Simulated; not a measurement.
Consider LaSi₃Pt.

```yaml
crystal:
  lattice:
    - [4.37879, 0.00000, 0.00000]
    - [0.00000, 4.37879, 0.00000]
    - [0.00000, 0.00000, 9.66940]
  atoms:
    - { symbol: La, position: [0.00000, 0.00000, 0.60195] }
    - { symbol: La, position: [0.50000, 0.50000, 0.10195] }
    - { symbol: Si, position: [0.00000, 0.50000, 0.36384] }
    - { symbol: Si, position: [0.50000, 0.00000, 0.86384] }
    - { symbol: Si, position: [0.50000, 0.00000, 0.36384] }
    - { symbol: Si, position: [0.00000, 0.50000, 0.86384] }
    - { symbol: Si, position: [0.00000, 0.00000, 0.99898] }
    - { symbol: Si, position: [0.50000, 0.50000, 0.49898] }
    - { symbol: Pt, position: [0.00000, 0.00000, 0.25149] }
    - { symbol: Pt, position: [0.50000, 0.50000, 0.75149] }
```

Space group I4mm; a generated structure, not necessarily the stable one; computed without spin polarisation.

Method: DFT PBE, scalar-relativistic, plane waves, PAW.

Question: What will maps of the valence pseudo-density and electron localisation function show?

Answer: Si–Pt (2.44 Å): ρ at the midpoint is about 0.58 e/Å³; the ELF peaks at about 0.80 in the valence shell of Si, 0.8 Å from its nucleus, and is about 0.45 at the midpoint.
La–Si (3.25 Å): ρ at the midpoint is about 0.14 e/Å³; the ELF peaks at about 0.60 in the valence shell of Si, 1.0 Å from its nucleus, and drops to about 0.10 between the two atoms.

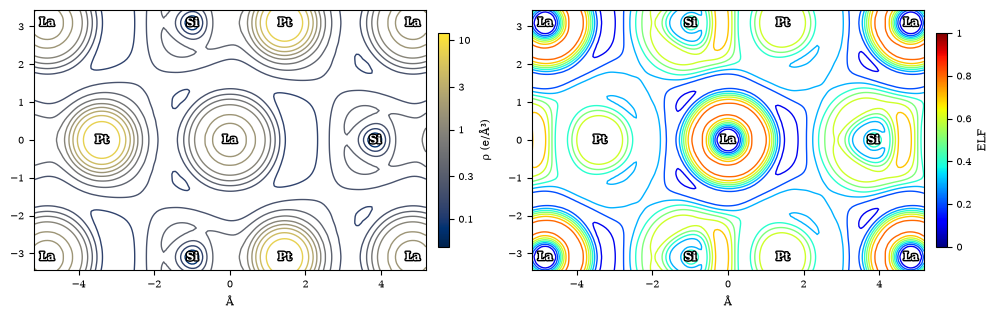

Computed valence pseudo-density and electron localisation function on the (110) plane of the conventional cell, in this order. 

The density is the valence pseudo-density of a PAW calculation; it isn't the true density close to the nuclei.

Run time: a run of the PBE cell relaxation behind this (5 atoms in its input) needed 2.4 min on 2 threads of Arm Neoverse V2, with a peak memory of 0.64 GiB. Command: `dft run input.yaml --threads 2 --pin off --max-ram 5120MiB --backend cpu --events-out ev --progress --plain --runs-dir out`. The host was shared, and the program was a development build.
